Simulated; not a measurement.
Field-gradient calculation of TlPF₆ (part 1 of 2)

The run: field-gradient calculation of TlPF₆ (Pa-3, 32 atoms in the cell). Method and program: DFT, PBE, plane-wave PAW, default files, scalar-relativistic, no spin polarisation.

Its volume is 0.98 times that of the source entry. It belongs to a series of runs on one base structure; here: volume scaled by 0.98. Figures and captions count atoms from 1; the log counts them from 0 in places.

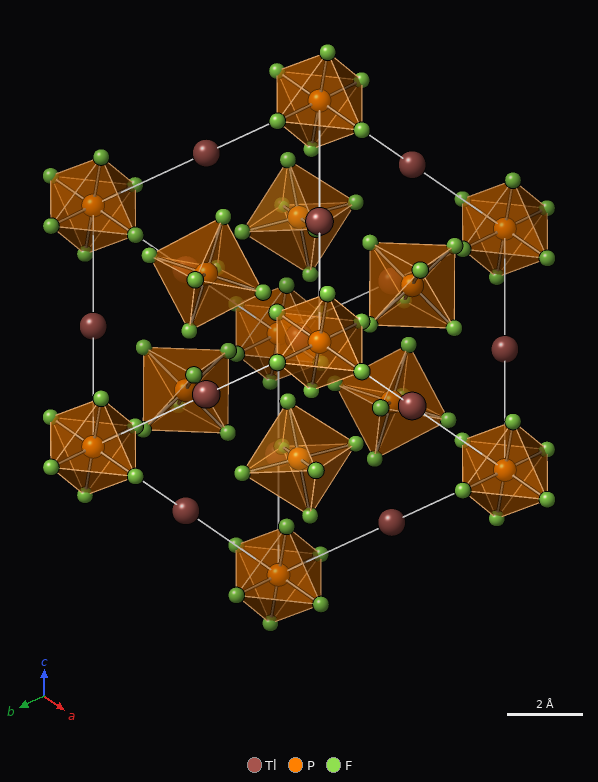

Fig. 1: The structure (polyhedral view of the cell of the calculation, seen at an oblique angle; polyhedra are completed across the faces of the cell).

**Results in brief**

- outcome: converged
- space group (tolerance 0.01 Å): Pa-3 (205)
- electrons treated: 240
- free energy: −68213.2279 eV
- Fermi energy: 4.283 eV
- gap on the k-point mesh: 6.65 eV
- pressure: 2.78 GPa
- field gradient V_zz (10²¹ V/m²): Tl 0.81, Tl 0.81, Tl 0.81, Tl 0.81, P −0.0545, P −0.0545, P −0.0545, P −0.0545 (the first 8 of 32 sites)
- largest force (length of the vector): 0.348 eV/Å
- hardware: 1 thread of Arm Neoverse V2, 24 GiB of memory available, shared host
- wall time: 41 s
- peak memory: 0.89 GiB

**Remarks**

Warnings of the run: the field gradients leave out spin–orbit coupling. Spin–orbit coupling is left out, which matters for Tl.

**Input file**
```yaml
crystal:
  lattice:
    - [7.8867098037, 0.0, 0.0]
    - [0.0, 7.8867098037, 0.0]
    - [0.0, 0.0, 7.8867098037]
  atoms:
    - { symbol: Tl, position: [0.5, 0.5, 0.5] }
    - { symbol: Tl, position: [0.0, 0.5, 0.0] }
    - { symbol: Tl, position: [0.0, 0.0, 0.5] }
    - { symbol: Tl, position: [0.5, 0.0, 0.0] }
    - { symbol: P, position: [0.0, 0.0, 0.0] }
    - { symbol: P, position: [0.5, 0.0, 0.5] }
    - { symbol: P, position: [0.5, 0.5, 0.0] }
    - { symbol: P, position: [0.0, 0.5, 0.5] }
    - { symbol: F, position: [0.1313076258, 0.1433891794, 0.9313077443] }
    - { symbol: F, position: [0.3686923742, 0.8566108206, 0.4313077443] }
    - { symbol: F, position: [0.6313076258, 0.3566108206, 0.0686922557] }
    - { symbol: F, position: [0.8686923742, 0.6433891794, 0.5686922557] }
    - { symbol: F, position: [0.9313077443, 0.1313076258, 0.1433891794] }
    - { symbol: F, position: [0.4313077443, 0.3686923742, 0.8566108206] }
    - { symbol: F, position: [0.0686922557, 0.6313076258, 0.3566108206] }
    - { symbol: F, position: [0.5686922557, 0.8686923742, 0.6433891794] }
    - { symbol: F, position: [0.1433891794, 0.9313077443, 0.1313076258] }
    - { symbol: F, position: [0.8566108206, 0.4313077443, 0.3686923742] }
    - { symbol: F, position: [0.3566108206, 0.0686922557, 0.6313076258] }
    - { symbol: F, position: [0.6433891794, 0.5686922557, 0.8686923742] }
    - { symbol: F, position: [0.8686923742, 0.8566108206, 0.0686922557] }
    - { symbol: F, position: [0.6313076258, 0.1433891794, 0.5686922557] }
    - { symbol: F, position: [0.3686923742, 0.6433891794, 0.9313077443] }
    - { symbol: F, position: [0.1313076258, 0.3566108206, 0.4313077443] }
    - { symbol: F, position: [0.0686922557, 0.8686923742, 0.8566108206] }
    - { symbol: F, position: [0.5686922557, 0.6313076258, 0.1433891794] }
    - { symbol: F, position: [0.9313077443, 0.3686923742, 0.6433891794] }
    - { symbol: F, position: [0.4313077443, 0.1313076258, 0.3566108206] }
    - { symbol: F, position: [0.8566108206, 0.0686922557, 0.8686923742] }
    - { symbol: F, position: [0.1433891794, 0.5686922557, 0.6313076258] }
    - { symbol: F, position: [0.6433891794, 0.9313077443, 0.3686923742] }
    - { symbol: F, position: [0.3566108206, 0.4313077443, 0.1313076258] }
kpoints:
  mp_grid: { grid: [3, 3, 3] }
scf:
  occupations: { method: fermi_dirac, width: 0.02 }
hamiltonian:
  xc: pbe
  pseudopotentials: { kind: paw }
output:
  forces: true
  stress: true
  populations: true
  efg: { contact_densities: true }
```

Launched with:
```bash
dft run input.yaml --threads 1 --pin off --max-ram 3072MiB --backend cpu --events-out ev --progress --plain --runs-dir out
```

**The program's output**
```
Tl: output.efg is read without spin–orbit coupling, which moves field gradients at and beside such atoms by some per cent and up to a factor of two; PAW files take it under magnetization.noncollinear and magnetization.spin_orbit
Engine: dft, aarch64-unknown-linux-gnu
Pseudopotentials: kind: paw
Pseudopotential: Tl, paw, valence charge 13, recommended cutoff 420 eV (normal), Tl.paw
Pseudopotential: P, paw, valence charge 5, recommended cutoff 420 eV (normal), P.paw
Pseudopotential: F, paw, valence charge 7, recommended cutoff 420 eV (normal), F.paw
Functional definition: PBE
  parameter kappa = 0.804
  parameter beta = 0.06672455060314922
  exchange = pbe_x(kappa = kappa, mu = beta*pi^2/3)
  correlation = pbe_c(beta = beta)
Crystal: 32 atoms, lattice volume = 490.555 Å³
Basis set: ecut = 420 eV, 9627 PW (Γ), exchange–correlation on 108×108×108 points (8 copies of the dense FFT grid, shifted against one another)
Bands: 152, of which v1, the nominal top of the filled ones, is band 120 counted from 1 (119 counted from 0)
Symmetry: 24 space group operations
Space group: Pa-3 (ITA 205), of the structure as read, at distance tolerance 7.9e-5 Å
k-points: 4 of 27
Non-local potential: Tl, projectors of the file, l = 0: 2, l = 1: 2, l = 2: 2, l = 3: 1
Non-local potential: P, projectors of the file, l = 0: 2, l = 1: 2, l = 2: 2
Non-local potential: F, projectors of the file, l = 0: 2, l = 1: 2, l = 2: 1
PAW form: soft (Blöchl's): semilocal exchange-correlation on the pseudo side does not see the compensation charge
PAW one-centre angular grid: Tl, 590 points (default); XC on 64 Gauss nodes
PAW one-centre angular grid: P, 110 points (default); XC on 64 Gauss nodes
PAW one-centre angular grid: F, 110 points (default); XC on 64 Gauss nodes
Initial density: superposition of atomic densities (neutral atoms: chi_scale 0, normalization atom), corrected by the library's trained network
Initial wavefunctions: pseudopotential atomic-orbital guess
Functional: x = pbe(κ = 0.804, μ = 0.2195149727645171), c = pbe(β = 0.06672455060314922)
SCF iter   1: F=—  HF=-68213.223757 eV  |F-HF|=—  |Δ(HF+E_count)|=         —  Δρ=2.30e-3  dr2=3.90e-2  ethr=1.77e-3  ⟨swp⟩=7.2  Hψ=2721  notcnv=0  defer=38
preconditioner: auto → Resta (q_TF=auto, 2.422 Å⁻¹)  ε∞=3.1  [insulator: Δε(μ)=6.650 eV  Ē_g=17.831 eV  σ=0.020 eV  W_gap=1.00  n_scr=122 (ndim 8)  ℏωp=26.0 eV  f_vac=0.189  D(μ)=0.00/eV (n_scr^D=0)  ε∞_Penn≈3.1]
SCF iter   2: F=—  HF=-68213.226783 eV  |F-HF|=—  |Δ(HF+E_count)|=   3.03e-3  Δρ=1.12e-3  dr2=6.61e-3  ethr=1.63e-5  ⟨swp⟩=2.8  Hψ=1264  notcnv=0  defer=108
SCF iter   3: F=—  HF=-68213.226727 eV  |F-HF|=—  |Δ(HF+E_count)|=   5.52e-5  Δρ=3.94e-4  dr2=8.18e-4  ethr=2.76e-6  ⟨swp⟩=2.5  Hψ=813  notcnv=0  defer=108
SCF iter   4: F=—  HF=-68213.226726 eV  |F-HF|=—  |Δ(HF+E_count)|=   1.02e-6  Δρ=2.40e-4  dr2=1.92e-4  ethr=3.41e-7  ⟨swp⟩=2.0  Hψ=897  notcnv=0  defer=108
SCF iter   5: F=—  HF=-68213.226654 eV  |F-HF|=—  |Δ(HF+E_count)|=   7.26e-5  Δρ=5.56e-5  dr2=9.39e-6  ethr=7.99e-8  ⟨swp⟩=2.0  Hψ=984  notcnv=0  defer=108
SCF iter   6: F=—  HF=-68213.227876 eV  |F-HF|=—  |Δ(HF+E_count)|=   1.22e-3  Δρ=1.25e-5  dr2=3.41e-7  ethr=3.91e-9  ⟨swp⟩=2.0  Hψ=888  notcnv=0  defer=108
SCF iter   7: F=-68213.227876 eV  HF=-68213.227876 eV  |F-HF|=2.20e-8  |Δ(HF+E_count)|=   9.56e-8  Δρ=3.14e-6  dr2=3.68e-8  ethr=4.17e-11  ⟨swp⟩=15.0  Hψ=3475  notcnv=0
SCF 1 converged in 7 iterations: F = -68213.227876 eV  dr2 = 3.68e-8
  greatest PAW one-centre occupation: 0.968 electrons in one spin orbital (limit 2), on the Tl atom at site 3 (counted from 0), in its partial waves of l = 2
SCF converged after 7 iterations
Free energy (F): -68213.227876 eV
Harris-Foulkes:  -68213.227876 eV  (|F-HF|=2.20e-8)
Internal energy: -68213.227876 eV  (E = F + TS)
E sigma→0 (E₀):  -68213.227876 eV
Fermi energy:    4.283087 eV
--- Per-component energies (eV) ---
  E_band       = -1558.445774
  E_kinetic    = 6625.353512
  E_local      = -21674.039438  (includes V_loc(G=0)·N_el)
  E_nonlocal   = 3143.649896
  E_hartree    = 8158.511454
  E_xc         = -3095.375185
  E_vxc        = -3279.980293  (∫ρ·V_xc dr)
  E_paw        = -47735.631709  (= ΣΔE_a)
  E_vpaw       = -2690.487810  (= ΣTr[D̂ρ^β])
  E_aug_tail   = 0.050266  (compensation charges beyond the density's cutoff)
  E_ewald      = -13635.746671
  E_smearing   = -0.000000  (= −TS)
  E_closure    = -0.000000  (closes the sum)
  Σ components = -68213.227876   (vs F -68213.227876, Δ=0.00e0)
--- Forces (eV/Å), atoms counted from 1 ---
  atom   1  Tl     0.00000000    -0.00000000     0.00000000
  atom   2  Tl     0.00000000     0.00000000    -0.00000000
  atom   3  Tl     0.00000000    -0.00000000     0.00000000
  atom   4  Tl     0.00000000    -0.00000000     0.00000000
  atom   5  P      0.00000000    -0.00000000     0.00000000
  atom   6  P      0.00000000    -0.00000000     0.00000000
  atom   7  P      0.00000000    -0.00000000    -0.00000000
  atom   8  P      0.00000000    -0.00000000     0.00000000
  atom   9  F      0.22193195     0.24242662    -0.11335965
  atom  10  F     -0.22193195    -0.24242662    -0.11335965
  atom  11  F      0.22193195    -0.24242662     0.11335965
  atom  12  F     -0.22193195     0.24242662     0.11335965
  atom  13  F     -0.11335965     0.22193195     0.24242662
  atom  14  F     -0.11335965    -0.22193195    -0.24242662
  atom  15  F      0.11335965     0.22193195    -0.24242662
  atom  16  F      0.11335965    -0.22193195     0.24242662
  atom  17  F      0.24242662    -0.11335965     0.22193195
  atom  18  F     -0.24242662    -0.11335965    -0.22193195
  atom  19  F     -0.24242662     0.11335965     0.22193195
  atom  20  F      0.24242662     0.11335965    -0.22193195
  atom  21  F     -0.22193195    -0.24242662     0.11335965
  atom  22  F      0.22193195     0.24242662     0.11335965
  atom  23  F     -0.22193195     0.24242662    -0.11335965
  atom  24  F      0.22193195    -0.24242662    -0.11335965
  atom  25  F      0.11335965    -0.22193195    -0.24242662
  atom  26  F      0.11335965     0.22193195     0.24242662
  atom  27  F     -0.11335965    -0.22193195     0.24242662
  atom  28  F     -0.11335965     0.22193195    -0.24242662
  atom  29  F     -0.24242662     0.11335965    -0.22193195
  atom  30  F      0.24242662     0.11335965     0.22193195
  atom  31  F      0.24242662    -0.11335965    -0.22193195
  atom  32  F     -0.24242662    -0.11335965     0.22193195
  max |Σ_I F_I| component: 2.22e-16 eV/Å
--- Stress (GPa, compression-positive) ---
        2.784045      -0.000000       0.000000
       -0.000000       2.784045       0.000000
        0.000000       0.000000       2.784045
  P = ⅓ Tr σ = 2.7840 GPa (27.840 kbar)
--- PAW observables at the nuclei: V_zz in 10²¹ V/m², potentials from the cell's mean, atoms counted from 1 ---
  atom   1  Tl V_zz =    +0.807768   η = 0.0000   by run symmetry: allowed
            electrostatic potential = -17126.603148 V   contact ρ = 15284135.951741 e/Å³
  atom   2  Tl V_zz =    +0.807768   η = 0.0000   by run symmetry: allowed
            electrostatic potential = -17126.603148 V   contact ρ = 15284135.951741 e/Å³
  atom   3  Tl V_zz =    +0.807768   η = 0.0000   by run symmetry: allowed
            electrostatic potential = -17126.603148 V   contact ρ = 15284135.951741 e/Å³
  atom   4  Tl V_zz =    +0.807768   η = 0.0000   by run symmetry: allowed
            electrostatic potential = -17126.603148 V   contact ρ = 15284135.951741 e/Å³
  atom   5  P  V_zz =    -0.054499   η = 0.0000   by run symmetry: allowed
            electrostatic potential = -1484.797217 V   contact ρ = 16004.449972 e/Å³
  atom   6  P  V_zz =    -0.054499   η = 0.0000   by run symmetry: allowed
            electrostatic potential = -1484.797217 V   contact ρ = 16004.449972 e/Å³
  atom   7  P  V_zz =    -0.054499   η = 0.0000   by run symmetry: allowed
            electrostatic potential = -1484.797217 V   contact ρ = 16004.449972 e/Å³
  atom   8  P  V_zz =    -0.054499   η = 0.0000   by run symmetry: allowed
            electrostatic potential = -1484.797217 V   contact ρ = 16004.449972 e/Å³
  atom   9  F  V_zz =   +18.524874   η = 0.0771   by run symmetry: allowed
            electrostatic potential = -735.237502 V   contact ρ = 3128.305577 e/Å³
  atom  10  F  V_zz =   +18.524874   η = 0.0771   by run symmetry: allowed
            electrostatic potential = -735.237502 V   contact ρ = 3128.305577 e/Å³
  atom  11  F  V_zz =   +18.524874   η = 0.0771   by run symmetry: allowed
            electrostatic potential = -735.237502 V   contact ρ = 3128.305577 e/Å³
  atom  12  F  V_zz =   +18.524874   η = 0.0771   by run symmetry: allowed
            electrostatic potential = -735.237502 V   contact ρ = 3128.305577 e/Å³
  atom  13  F  V_zz =   +18.524874   η = 0.0771   by run symmetry: allowed
            electrostatic potential = -735.237502 V   contact ρ = 3128.305577 e/Å³
  atom  14  F  V_zz =   +18.524874   η = 0.0771   by run symmetry: allowed
            electrostatic potential = -735.237502 V   contact ρ = 3128.305577 e/Å³
  atom  15  F  V_zz =   +18.524874   η = 0.0771   by run symmetry: allowed
            electrostatic potential = -735.237502 V   contact ρ = 3128.305577 e/Å³
  atom  16  F  V_zz =   +18.524874   η = 0.0771   by run symmetry: allowed
            electrostatic potential = -735.237502 V   contact ρ = 3128.305577 e/Å³
  atom  17  F  V_zz =   +18.524874   η = 0.0771   by run symmetry: allowed
            electrostatic potential = -735.237502 V   contact ρ = 3128.305577 e/Å³
  atom  18  F  V_zz =   +18.524874   η = 0.0771   by run symmetry: allowed
            electrostatic potential = -735.237502 V   contact ρ = 3128.305577 e/Å³
  atom  19  F  V_zz =   +18.524874   η = 0.0771   by run symmetry: allowed
            electrostatic potential = -735.237502 V   contact ρ = 3128.305577 e/Å³
  atom  20  F  V_zz =   +18.524874   η = 0.0771   by run symmetry: allowed
            electrostatic potential = -735.237502 V   contact ρ = 3128.305577 e/Å³
  atom  21  F  V_zz =   +18.524874   η = 0.0771   by run symmetry: allowed
            electrostatic potential = -735.237502 V   contact ρ = 3128.305577 e/Å³
  atom  22  F  V_zz =   +18.524874   η = 0.0771   by run symmetry: allowed
            electrostatic potential = -735.237502 V   contact ρ = 3128.305577 e/Å³
  atom  23  F  V_zz =   +18.524874   η = 0.0771   by run symmetry: allowed
            electrostatic potential = -735.237502 V   contact ρ = 3128.305577 e/Å³
  atom  24  F  V_zz =   +18.524874   η = 0.0771   by run symmetry: allowed
            electrostatic potential = -735.237502 V   contact ρ = 3128.305577 e/Å³
  atom  25  F  V_zz =   +18.524874   η = 0.0771   by run symmetry: allowed
            electrostatic potential = -735.237502 V   contact ρ = 3128.305577 e/Å³
  atom  26  F  V_zz =   +18.524874   η = 0.0771   by run symmetry: allowed
            electrostatic potential = -735.237502 V   contact ρ = 3128.305577 e/Å³
  atom  27  F  V_zz =   +18.524874   η = 0.0771   by run symmetry: allowed
            electrostatic potential = -735.237502 V   contact ρ = 3128.305577 e/Å³
  atom  28  F  V_zz =   +18.524874   η = 0.0771   by run symmetry: allowed
            electrostatic potential = -735.237502 V   contact ρ = 3128.305577 e/Å³
  atom  29  F  V_zz =   +18.524874   η = 0.0771   by run symmetry: allowed
            electrostatic potential = -735.237502 V   contact ρ = 3128.305577 e/Å³
  atom  30  F  V_zz =   +18.524874   η = 0.0771   by run symmetry: allowed
            electrostatic potential = -735.237502 V   contact ρ = 3128.305577 e/Å³
  atom  31  F  V_zz =   +18.524874   η = 0.0771   by run symmetry: allowed
            electrostatic potential = -735.237502 V   contact ρ = 3128.305577 e/Å³
  atom  32  F  V_zz =   +18.524874   η = 0.0771   by run symmetry: allowed
            electrostatic potential = -735.237502 V   contact ρ = 3128.305577 e/Å³
--- Band table (eV) ---
```
